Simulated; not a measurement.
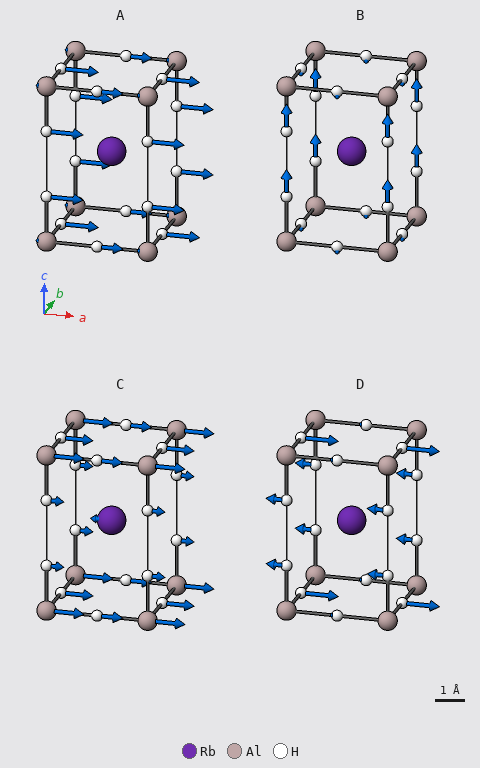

Four optical modes of crystalline RbAlH4 (a generated structure) at the zone centre, in no order (one member of each degenerate set). Displacements are drawn as blue arrows; their common scale and sign are arbitrary. A ball-and-stick model of the cell of the calculation, seen from a free direction. Only the shorter bonds are drawn.

Computed with an electronic-structure code, DFT PBE, scalar-relativistic, plane waves, PAW. (plane-wave cutoff 420 eV; k-point mesh 8 × 8 × 6; occupations fixed; no spin polarisation)

Frequencies are those without the non-analytic (LO–TO) term.

> Order them from the lowest to the highest frequency (imaginary ones first).

C (104 cm⁻¹), A (500 cm⁻¹), D (653 cm⁻¹), B (1541 cm⁻¹). C, E_u: All motion is along a; the kinetic energy is shared as Al 69 %, Rb 26 %, H 5 %. A, E_u: The Rb atoms hardly move; all motion is along a; the kinetic energy is shared as H 93 %, Al 7 %. D, E_u: The Rb and Al atoms hardly move; all motion is along a. B, A₂u: The Rb atoms stay at rest; the H (2g) sublattice moves against the H (2f) and Al sublattices, along c; it stretches short Al–H bonds (1.67 Å); the kinetic energy is shared as H 95 %, Al 5 %.

The PBE phonon run behind this took 6.2 min of wall time on one thread of Arm Neoverse V1, with a peak memory of 0.92 GiB. Command: `dft run input.yaml --threads 1 --pin off --max-ram 2048MiB --backend cpu --events-out ev --progress --plain --runs-dir out`. The host was shared, so the time is rough. The program was a development build.
